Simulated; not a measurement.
## Ge7SbTe8: single-point calculation (part 1 of 2)

The run: single-point calculation of Ge7SbTe8 (Cm, 32 atoms in the cell). Method and program: DFT PBE+D3(BJ), scalar-relativistic, plane waves, PAW, no spin polarisation.

The structure was built on a prototype by a generator; it need not be a known phase. Figures and captions count atoms from 1; the log counts them from 0 in places.

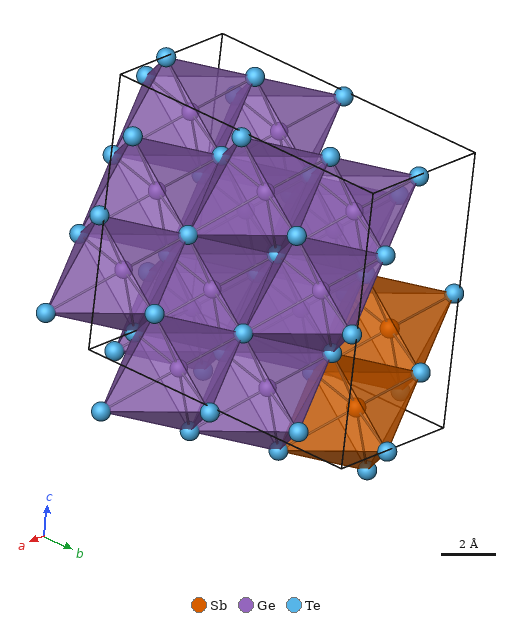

**Figure 1.** The structure (polyhedral view of the cell of the calculation, seen slightly off an axis; polyhedra are completed across the faces of the cell).

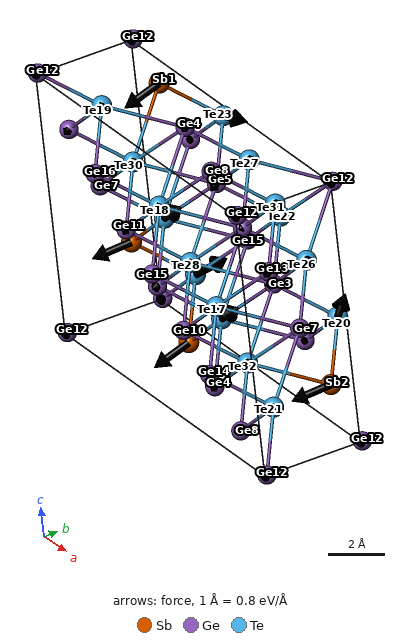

**Figure 2.** Forces on the atoms as black arrows (ball-and-stick view of the cell of the calculation, seen slightly off an axis; atoms are numbered from 1 in the order of the input); the smallest are left out. The largest act on Sb1, Sb2 (1.26 eV/Å); Te25 (1.23 eV/Å); Te24, Te29 (0.88 eV/Å); Te20, Te23 (0.79 eV/Å). The geometry is not a stationary point of this energy.

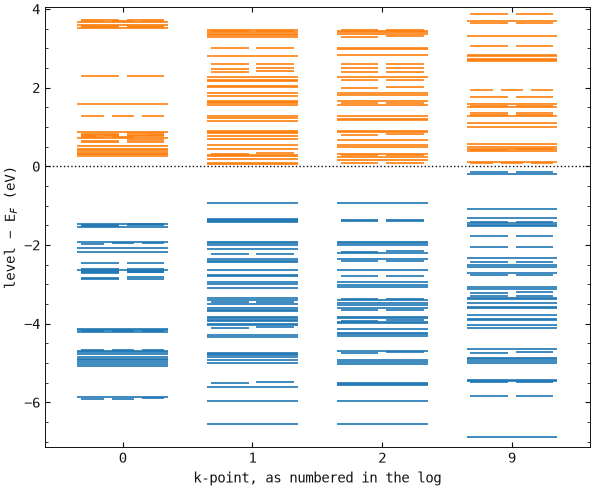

**Figure 3.** Kohn–Sham levels near the Fermi level (dotted) at the few k-points that the log prints; levels within 0.02 eV of each other stand side by side. The system is metallic on the full mesh.

The input that produced these results follows, with the program's output.

Input:
```yaml
crystal:
  lattice:
    - [8.42934468, -4.86668442, -3.70158441]
    - [-8.42934468, -4.86668442, -3.70158441]
    - [0.0, 9.73336885, -3.70158441]
  atoms:
    - { symbol: Sb, position: [0.25777681, 0.75777681, 0.00777681] }
    - { symbol: Sb, position: [0.00777681, 0.75777681, 0.25777681] }
    - { symbol: Ge, position: [0.75777681, 0.75777681, 0.50777681] }
    - { symbol: Ge, position: [0.50777681, 0.50777681, 0.00777681] }
    - { symbol: Ge, position: [0.50777681, 0.75777681, 0.75777681] }
    - { symbol: Ge, position: [0.25777681, 0.50777681, 0.25777681] }
    - { symbol: Ge, position: [0.00777681, 0.50777681, 0.50777681] }
    - { symbol: Ge, position: [0.75777681, 0.25777681, 0.00777681] }
    - { symbol: Ge, position: [0.75777681, 0.50777681, 0.75777681] }
    - { symbol: Ge, position: [0.50777681, 0.25777681, 0.25777681] }
    - { symbol: Ge, position: [0.25777681, 0.25777681, 0.50777681] }
    - { symbol: Ge, position: [0.00777681, 0.00777681, 0.00777681] }
    - { symbol: Ge, position: [0.00777681, 0.25777681, 0.75777681] }
    - { symbol: Ge, position: [0.75777681, 0.00777681, 0.25777681] }
    - { symbol: Ge, position: [0.50777681, 0.00777681, 0.50777681] }
    - { symbol: Ge, position: [0.25777681, 0.00777681, 0.75777681] }
    - { symbol: Te, position: [0.72122319, 0.22122319, 0.47122319] }
    - { symbol: Te, position: [0.47122319, 0.22122319, 0.72122319] }
    - { symbol: Te, position: [0.22122319, 0.22122319, 0.97122319] }
    - { symbol: Te, position: [0.97122319, 0.97122319, 0.47122319] }
    - { symbol: Te, position: [0.97122319, 0.22122319, 0.22122319] }
    - { symbol: Te, position: [0.72122319, 0.97122319, 0.72122319] }
    - { symbol: Te, position: [0.47122319, 0.97122319, 0.97122319] }
    - { symbol: Te, position: [0.22122319, 0.72122319, 0.47122319] }
    - { symbol: Te, position: [0.22122319, 0.97122319, 0.22122319] }
    - { symbol: Te, position: [0.97122319, 0.72122319, 0.72122319] }
    - { symbol: Te, position: [0.72122319, 0.72122319, 0.97122319] }
    - { symbol: Te, position: [0.47122319, 0.47122319, 0.47122319] }
    - { symbol: Te, position: [0.47122319, 0.72122319, 0.22122319] }
    - { symbol: Te, position: [0.22122319, 0.47122319, 0.72122319] }
    - { symbol: Te, position: [0.97122319, 0.47122319, 0.97122319] }
    - { symbol: Te, position: [0.72122319, 0.47122319, 0.22122319] }
basis:
  ecutwfc: 420
kpoints:
  mp_grid: { grid: [3, 3, 3] }
hamiltonian:
  xc: pbe
  dispersion: d3bj
scf:
  occupations: { method: gaussian, width: 0.1 }
output:
  forces: true
  stress: true
  eigenvalues: true
```

Run as:
```bash
dft run input.yaml --threads 8 --pin off --max-ram 22528MiB --backend cpu --events-out ev --progress --plain --runs-dir out
```

What the program printed:
```
Engine: dft, x86_64-unknown-linux-gnu
Pseudopotentials: kind: paw
Pseudopotential: Sb, paw, valence charge 15, recommended cutoff 420 eV (normal), Sb.paw
Pseudopotential: Ge, paw, valence charge 14, recommended cutoff 420 eV (normal), Ge.paw
Pseudopotential: Te, paw, valence charge 16, recommended cutoff 420 eV (normal), Te.paw
Functional definition: PBE
  parameter kappa = 0.804
  parameter beta = 0.06672455060314922
  exchange = pbe_x(kappa = kappa, mu = beta*pi^2/3)
  correlation = pbe_c(beta = beta)
Crystal: 32 atoms, lattice volume = 911.100 Å³
Basis set: ecut = 420 eV, 17821 PW (Γ), exchange–correlation on 144×144×144 points (8 copies of the dense FFT grid, shifted against one another)
Bands: 290, of which v1, the nominal top of the filled ones, is band 241 counted from 1 (240 counted from 0)
Symmetry: 2 space group operations
Space group: Cm (ITA 8), of the structure as read, at distance tolerance 9.7e-5 Å
k-points: 10 of 27 (time reversal used)
Non-local potential: Sb, projectors of the file, l = 0: 2, l = 1: 2, l = 2: 2, l = 3: 2
Non-local potential: Ge, projectors of the file, l = 0: 2, l = 1: 2, l = 2: 3, l = 3: 1
Non-local potential: Te, projectors of the file, l = 0: 2, l = 1: 2, l = 2: 2, l = 3: 2
PAW form: soft (Blöchl's): semilocal exchange-correlation on the pseudo side does not see the compensation charge
PAW one-centre angular grid: Sb, 590 points (default); XC on 64 Gauss nodes
PAW one-centre angular grid: Ge, 590 points (default); XC on 64 Gauss nodes
PAW one-centre angular grid: Te, 590 points (default); XC on 64 Gauss nodes
Initial density: superposition of atomic densities (neutral atoms: chi_scale 0, normalization atom), corrected by the library's trained network
Initial wavefunctions: pseudopotential atomic-orbital guess
Functional: x = pbe(κ = 0.804, μ = 0.2195149727645171), c = pbe(β = 0.06672455060314922)
SCF iter   1: F=—  HF=-184792.010303 eV  |F-HF|=—  |Δ(HF+E_count)|=         —  Δρ=1.84e-3  dr2=7.36e-2  ethr=1.77e-3  ⟨swp⟩=6.3  Hψ=10784  notcnv=0  defer=29
preconditioner: auto → Kerker (q_TF=auto, 2.454 Å⁻¹)  [metal: Δε(μ)=0.049 eV  Ē_g=8.341 eV  σ=0.100 eV  W_gap=0.26  n_scr=218 (ndim 8)  ℏωp=15.7 eV  f_vac=0.009  D(μ)=12.53/eV (n_scr^D=54)]
SCF iter   2: F=—  HF=-184791.983799 eV  |F-HF|=—  |Δ(HF+E_count)|=   2.65e-2  Δρ=1.10e-3  dr2=2.98e-2  ethr=1.53e-5  ⟨swp⟩=2.0  Hψ=4942  notcnv=0  defer=44
SCF iter   3: F=—  HF=-184791.979394 eV  |F-HF|=—  |Δ(HF+E_count)|=   4.41e-3  Δρ=2.90e-4  dr2=2.00e-3  ethr=6.19e-6  ⟨swp⟩=2.0  Hψ=3304  notcnv=0  defer=44
SCF iter   4: F=—  HF=-184791.979049 eV  |F-HF|=—  |Δ(HF+E_count)|=   3.45e-4  Δρ=1.65e-4  dr2=5.35e-4  ethr=4.14e-7  ⟨swp⟩=2.4  Hψ=4590  notcnv=0  defer=44
SCF iter   5: F=—  HF=-184791.979018 eV  |F-HF|=—  |Δ(HF+E_count)|=   3.03e-5  Δρ=6.82e-5  dr2=6.61e-5  ethr=1.11e-7  ⟨swp⟩=2.0  Hψ=4482  notcnv=0  defer=44
SCF iter   6: F=—  HF=-184791.978957 eV  |F-HF|=—  |Δ(HF+E_count)|=   6.16e-5  Δρ=2.93e-5  dr2=1.46e-5  ethr=1.37e-8  ⟨swp⟩=2.0  Hψ=5018  notcnv=0  defer=44
SCF iter   7: F=—  HF=-184791.978955 eV  |F-HF|=—  |Δ(HF+E_count)|=   1.84e-6  Δρ=1.32e-5  dr2=3.53e-6  ethr=3.03e-9  ⟨swp⟩=2.0  Hψ=4140  notcnv=0  defer=44
SCF iter   8: F=—  HF=-184791.978955 eV  |F-HF|=—  |Δ(HF+E_count)|=   2.22e-7  Δρ=6.09e-6  dr2=8.39e-7  ethr=7.33e-10  ⟨swp⟩=2.0  Hψ=4173  notcnv=0  defer=44
SCF iter   9: F=-184791.978955 eV  HF=-184791.978955 eV  |F-HF|=1.37e-8  |Δ(HF+E_count)|=   5.36e-8  Δρ=2.10e-6  dr2=8.44e-8  ethr=2.07e-11  ⟨swp⟩=10.5  Hψ=15970  notcnv=0
WARN: dispersion: an atom stands within reach of a switch of its C6 between two reference coordination numbers of its element: through that C6 alone, e_disp changes by 0.025 eV or more while the distances to its neighbours run over a stretch of 0.05 Å that contains this geometry (sites counted from 0 in the run's list of atoms or, in a supercell that it derives, in that cell's: here a list of 32) — site 2 (Ge): coordination number 3.303 (about 3.03 to 3.58 with every neighbour 0.05 Å farther or nearer), switch near 3.408 between the references 2.919 (weight 0.69) and 3.897 (weight 0.31), e_disp changing by some 0.04 eV; site 3 (Ge): coordination number 3.308 (about 3.03 to 3.59 with every neighbour 0.05 Å farther or nearer), switch near 3.408 between the references 2.919 (weight 0.69) and 3.897 (weight 0.31), e_disp changing by some 0.04 eV; site 4 (Ge): coordination number 3.303 (about 3.03 to 3.58 with every neighbour 0.05 Å farther or nearer), switch near 3.408 between the references 2.919 (weight 0.69) and 3.897 (weight 0.31), e_disp changing by some 0.04 eV; site 5 (Ge): coordination number 3.312 (about 3.03 to 3.59 with every neighbour 0.05 Å farther or nearer), switch near 3.408 between the references 2.919 (weight 0.68) and 3.897 (weight 0.32), e_disp changing by some 0.04 eV; and 10 more; some 0.54 eV in sum. This is how the published method behaves, and the energy and the forces stay consistent. Where you compare this geometry's total energy with another's, compare their components.e_disp too, and, where the geometries are yours to choose, keep both on one side of the switch, which a site's coordination number tells: a relaxation that ends in reach of it can search the other side under relax.adjacent_minimum: search, except where no move that the cell, the constraints and the symmetry allow carries the atom there
SCF 1 converged in 9 iterations: F = -184791.978955 eV  dr2 = 8.44e-8
  greatest PAW one-centre occupation: 0.998 electrons in one spin orbital (limit 2), on the Ge atom at site 11 (counted from 0), in its partial waves of l = 2
SCF converged after 9 iterations
Free energy (F): -184791.978955 eV
Harris-Foulkes:  -184791.978955 eV  (|F-HF|=1.37e-8)
Internal energy: -184791.913649 eV  (E = F + TS)
E sigma→0 (E₀):  -184791.946302 eV
Entropy (-TS):   -0.065306 eV (-2.041 meV/atom)
Fermi energy:    9.653394 eV
--- Per-component energies (eV) ---
  E_band       = -6553.044299
  E_kinetic    = 4830.266517
  E_local      = -56228.915106  (includes V_loc(G=0)·N_el)
  E_nonlocal   = 1554.686205
  E_hartree    = 28680.051066
  E_xc         = -3317.750897
  E_vxc        = -2752.135015  (∫ρ·V_xc dr)
  E_paw        = -111954.516049  (= ΣΔE_a)
  E_vpaw       = -11317.049807  (= ΣTr[D̂ρ^β])
  E_aug_tail   = 0.000878  (compensation charges beyond the density's cutoff)
  E_ewald      = -48342.867758
  E_disp       = -12.868504  (pairwise vdW)
  E_smearing   = -0.065306  (= −TS)
  E_closure    = -0.000000  (closes the sum)
  Σ components = -184791.978955   (vs F -184791.978955, Δ=0.00e0)
--- Forces (eV/Å), atoms counted from 1 ---
  atom   1  Sb     0.07841230    -0.12007553     1.25496072
  atom   2  Sb    -0.06478231     0.12794481     1.25496072
  atom   3  Ge    -0.10747409     0.05931700     0.25109702
  atom   4  Ge     0.09016056    -0.03297022     0.15316842
  atom   5  Ge    -0.00236701    -0.12273379     0.25109702
  atom   6  Ge     0.12161756     0.07021593     0.18350956
  atom   7  Ge     0.01652723     0.09456644     0.15316842
  atom   8  Ge     0.00927500     0.08371303     0.20476712
  atom   9  Ge    -0.01418698    -0.00819085     0.13091021
  atom  10  Ge    -0.02904456     0.08047179     0.15547723
  atom  11  Ge     0.05516834    -0.06538922     0.15547723
  atom  12  Ge    -0.18629929    -0.10755995     0.17964287
  atom  13  Ge     0.07713511    -0.03382412     0.20476712
  atom  14  Ge    -0.08114318    -0.05396212     0.09161375
  atom  15  Ge     0.02129255     0.01229326    -0.01097686
  atom  16  Ge    -0.08730416    -0.04329100     0.09161375
  atom  17  Te     0.02541495    -0.00216724    -0.09777582
  atom  18  Te     0.01083059     0.02309361    -0.09777582
  atom  19  Te     0.00539588     0.02163464    -0.09862666
  atom  20  Te    -0.49996323     0.29495431    -0.54189731
  atom  21  Te     0.02143409    -0.00614435    -0.09862666
  atom  22  Te     0.01138925     0.00657559    -0.07666290
  atom  23  Te     0.00545631    -0.58045801    -0.54189731
  atom  24  Te     0.55248250     0.32639784    -0.59970744
  atom  25  Te    -0.54332092    -0.31368648    -1.05833723
  atom  26  Te     0.01588105     0.01159499    -0.16943336
  atom  27  Te     0.01798209     0.00795590    -0.16943336
  atom  28  Te    -0.03924093    -0.02265576    -0.08621107
  atom  29  Te     0.55891007     0.31526496    -0.59970744
  atom  30  Te    -0.02646737    -0.00784271    -0.14663112
  atom  31  Te     0.00686206     0.00396181    -0.17603896
  atom  32  Te    -0.02002567    -0.01900005    -0.14663112
  max |Σ_I F_I| component: 1.39e-4 eV/Å
--- Stress (GPa, compression-positive) ---
        1.191038      -0.011060      -0.034814
       -0.011060       1.203809      -0.020100
       -0.034814      -0.020100       1.007240
  P = ⅓ Tr σ = 1.1340 GPa (11.340 kbar)
--- Band table (eV; the first three rows and the last of 10) ---
```

Run time: the PBE+D3(BJ) single point behind this (32 atoms in its input) took 38 s of wall time on 8 threads of Intel Xeon Platinum 8488C (Sapphire Rapids), with a peak memory of 8.7 GiB. The host was shared with other jobs. The program was a development build.
